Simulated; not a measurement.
**Two runs on Ru**

System: Ru (Im-3m, 1 atom in the cell).
Method of run 1: DFT PBE, scalar-relativistic, plane waves, PAW, no spin polarisation.

The structure was made by a generator; it need not be a known phase. Text and figures count atoms from 1; the logs count them from 0 in places.

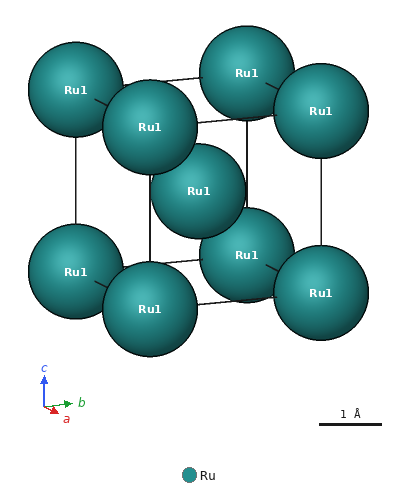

Fig. 1: The structure as given in the input (spheres-only view of the cell 2 times as large as that of the calculation, set on its symmetry axes, seen slightly off an axis; atoms are numbered from 1 in the order of the input).

## Input file, run 1
```yaml
crystal:
  lattice:
    - [-1.526649319, 1.526649319, 1.526649319]
    - [1.526649319, -1.526649319, 1.526649319]
    - [1.526649319, 1.526649319, -1.526649319]
  atoms:
    - { symbol: Ru, position: [0.0, 0.0, 0.0] }
basis:
  ecutwfc: 600
  ecutrho_ratio: 5
kpoints:
  mp_grid: { grid: [10, 10, 10] }
hamiltonian:
  xc: pbe
scf:
  occupations: { method: gaussian, width: 0.05 }
output:
  forces: true
  stress: true
  eigenvalues: true
```

Hardware: 2 threads of an Arm (aarch64) CPU, shared host.

## Output, shortened to warnings, some set-up lines, iterations and results (run 1)
```
Basis set: ecut = 600 eV, 459 PW (Γ), exchange–correlation on 48×48×48 points (8 copies of the dense FFT grid, shifted against one another)
Symmetry: 48 space group operations
k-points: 47 of 1000
Initial density: superposition of atomic densities (neutral atoms: chi_scale 0, normalization atom), corrected by the library's trained network
[...]
SCF iter   1: F=—  HF=-5878.063513 eV  |F-HF|=—  |Δ(HF+E_count)|=         —  Δρ=8.47e-3  dr2=1.82e-3  ethr=1.77e-3  ⟨swp⟩=5.2  Hψ=3290  notcnv=0
SCF iter   2: F=—  HF=-5878.063114 eV  |F-HF|=—  |Δ(HF+E_count)|=   3.99e-4  Δρ=4.06e-3  dr2=4.22e-4  ethr=1.14e-5  ⟨swp⟩=2.2  Hψ=1208  notcnv=0
SCF iter   3: F=—  HF=-5878.063220 eV  |F-HF|=—  |Δ(HF+E_count)|=   1.06e-4  Δρ=5.89e-4  dr2=4.62e-5  ethr=2.64e-6  ⟨swp⟩=2.2  Hψ=937  notcnv=0
SCF iter   4: F=—  HF=-5878.063206 eV  |F-HF|=—  |Δ(HF+E_count)|=   1.38e-5  Δρ=1.60e-4  dr2=2.47e-6  ethr=2.89e-7  ⟨swp⟩=2.5  Hψ=781  notcnv=0
SCF iter   5: F=—  HF=-5878.063206 eV  |F-HF|=—  |Δ(HF+E_count)|=   2.97e-7  Δρ=3.68e-5  dr2=1.34e-7  ethr=1.54e-8  ⟨swp⟩=2.5  Hψ=874  notcnv=0
SCF iter   6: F=-5878.063206 eV  HF=-5878.063206 eV  |F-HF|=8.94e-9  |Δ(HF+E_count)|=   2.25e-9  Δρ=1.03e-5  dr2=1.43e-8  ethr=6.25e-10  ⟨swp⟩=4.4  Hψ=2010  notcnv=0
SCF 1 converged in 6 iterations: F = -5878.063206 eV  dr2 = 1.43e-8
SCF converged after 6 iterations
Free energy (F): -5878.063206 eV
Harris-Foulkes:  -5878.063206 eV  (|F-HF|=8.94e-9)
Internal energy: -5878.060402 eV  (E = F + TS)
E sigma→0 (E₀):  -5878.061804 eV
Entropy (-TS):   -0.002804 eV (-2.804 meV/atom)
Fermi energy:    22.327974 eV
--- Per-component energies (eV) ---
  E_band       = -70.230530
  E_kinetic    = 513.579045
  E_local      = -1308.184706  (includes V_loc(G=0)·N_el)
  E_nonlocal   = 343.922144
  E_hartree    = 420.463815
  E_xc         = -189.982658
  E_vxc        = -238.453529  (∫ρ·V_xc dr)
  E_paw        = -3460.997981  (= ΣΔE_a)
  E_vpaw       = -222.026023  (= ΣTr[D̂ρ^β])
  E_aug_tail   = 0.000040  (compensation charges beyond the density's cutoff)
  E_ewald      = -2196.860100
  E_smearing   = -0.002804  (= −TS)
  E_closure    = 0.000000  (closes the sum)
  Σ components = -5878.063206   (vs F -5878.063206, Δ=0.00e0)
--- Forces (eV/Å), atoms counted from 1 ---
  atom   1  Ru     0.00000000     0.00000000     0.00000000
  max |Σ_I F_I| component: 3.29e-32 eV/Å
--- Stress (GPa, compression-positive) ---
       -0.138913       0.000000       0.000000
       -0.000000      -0.138913       0.000000
       -0.000000      -0.000000      -0.138913
  P = ⅓ Tr σ = -0.1389 GPa (-1.389 kbar)
```

For run 2 the input was changed thus:
```diff
-  mp_grid: { grid: [10, 10, 10] }
+  mp_grid: { grid: [20, 20, 20] }
-  xc: pbe
+  xc: r2scan
```

How does run 2 compare with run 1?

The total energies belong to different methods, so their difference says nothing on which is more stable or more accurate. The pressure goes from −0.14 to −6.22 GPa. The functional changes from PBE to r2SCAN. The number of SCF iterations is the same. The irreducible k-points go from 47 to 256.

## Output, shortened to warnings, some set-up lines, iterations and results (run 2)
```
Basis set: ecut = 600 eV, 459 PW (Γ), exchange–correlation on 96×96×96 points (64 copies of the dense FFT grid, shifted against one another)
Symmetry: 48 space group operations
k-points: 256 of 8000
Initial density: superposition of atomic densities (neutral atoms: chi_scale 0, normalization atom), corrected by the library's trained network
[...]
SCF iter   1: F=—  HF=-5890.038437 eV  |F-HF|=—  |Δ(HF+E_count)|=         —  Δρ=1.19e-2  dr2=5.38e-3  dr2_τ=6.57e-3  ethr=1.77e-3  ⟨swp⟩=5.6  Hψ=18513  notcnv=0
SCF iter   2: F=—  HF=-5890.042744 eV  |F-HF|=—  |Δ(HF+E_count)|=   4.31e-3  Δρ=5.48e-3  dr2=9.21e-4  dr2_τ=1.44e-4  ethr=3.36e-5  ⟨swp⟩=2.0  Hψ=8158  notcnv=0  defer=34
SCF iter   3: F=—  HF=-5890.043111 eV  |F-HF|=—  |Δ(HF+E_count)|=   3.67e-4  Δρ=2.16e-3  dr2=1.53e-4  dr2_τ=2.86e-5  ethr=5.75e-6  ⟨swp⟩=2.3  Hψ=3957  notcnv=0  defer=34
SCF iter   4: F=—  HF=-5890.043184 eV  |F-HF|=—  |Δ(HF+E_count)|=   7.36e-5  Δρ=1.34e-4  dr2=7.99e-7  dr2_τ=9.90e-8  ethr=9.57e-7  ⟨swp⟩=2.2  Hψ=4305  notcnv=0  defer=34
SCF iter   5: F=—  HF=-5890.043185 eV  |F-HF|=—  |Δ(HF+E_count)|=   8.39e-7  Δρ=3.42e-5  dr2=6.29e-8  dr2_τ=3.06e-8  ethr=4.99e-9  ⟨swp⟩=2.0  Hψ=5077  notcnv=0  defer=34
SCF iter   6: F=-5890.043185 eV  HF=-5890.043185 eV  |F-HF|=3.72e-9  |Δ(HF+E_count)|=   8.27e-8  Δρ=6.26e-6  dr2=2.38e-9  dr2_τ=6.20e-10  ethr=3.93e-10  ⟨swp⟩=2.5  Hψ=11543  …
SCF 1 converged in 6 iterations: F = -5890.043185 eV  dr2 = 2.38e-9
SCF converged after 6 iterations
Free energy (F): -5890.043185 eV
Harris-Foulkes:  -5890.043185 eV  (|F-HF|=3.72e-9)
Internal energy: -5890.040644 eV  (E = F + TS)
E sigma→0 (E₀):  -5890.041915 eV
Entropy (-TS):   -0.002541 eV (-2.541 meV/atom)
Fermi energy:    22.230342 eV
--- Per-component energies (eV) ---
  E_band       = -86.175862
  E_kinetic    = 513.110871
  E_local      = -1307.091431  (includes V_loc(G=0)·N_el)
  E_nonlocal   = 343.884634
  E_hartree    = 419.852192
  E_xc         = -183.435688
  E_vxc        = -265.667432  (∫ρ·V_xc dr)
  E_paw        = -3479.190208  (= ΣΔE_a)
  E_vpaw       = -228.814614  (= ΣTr[D̂ρ^β])
  E_aug_tail   = 0.000040  (compensation charges beyond the density's cutoff)
  E_vtau       = 18.696187  (kinetic-family band-sum trace: ∫τ·v_τ [+ j·A + Jᵃ·Aᵃ] dr)
  E_ewald      = -2196.860100
  E_core_change = -0.310956  (= ΣΔE_core)
  E_smearing   = -0.002541  (= −TS)
  E_closure    = -0.000000  (closes the sum)
  Σ components = -5890.043185   (vs F -5890.043185, Δ=0.00e0)
--- Forces (eV/Å), atoms counted from 1 ---
  atom   1  Ru     0.00000000    -0.00000000     0.00000000
  max |Σ_I F_I| component: 4.93e-32 eV/Å
--- Stress (GPa, compression-positive) ---
       -6.216671       0.000000       0.000000
        0.000000      -6.216671       0.000000
       -0.000000      -0.000000      -6.216671
  P = ⅓ Tr σ = -6.2167 GPa (-62.167 kbar)
```

## The two runs side by side

| quantity | run 1 | run 2 |
| --- | --- | --- |
| outcome | converged | converged |
| free energy per atom (eV) | −5878.0632 | −5890.0432 |
| energy per atom, smearing taken to zero (eV) | −5878.0618 | −5890.0419 |
| gap on the mesh (eV) | 0.00 | 0.00 |
| pressure (GPa) | −0.14 | −6.22 |
| largest force (eV/Å) | 0.000 | 0.000 |
| SCF iterations | 6 | 6 |
| irreducible k-points | 47 | 256 |
| plane waves at Γ | 459 | 459 |
| wall time (shared host) | 1 s | 6.6 s |

For run 2: The cell is under a tension of 6.2 GPa at this level, so it is not at its volume of zero pressure.
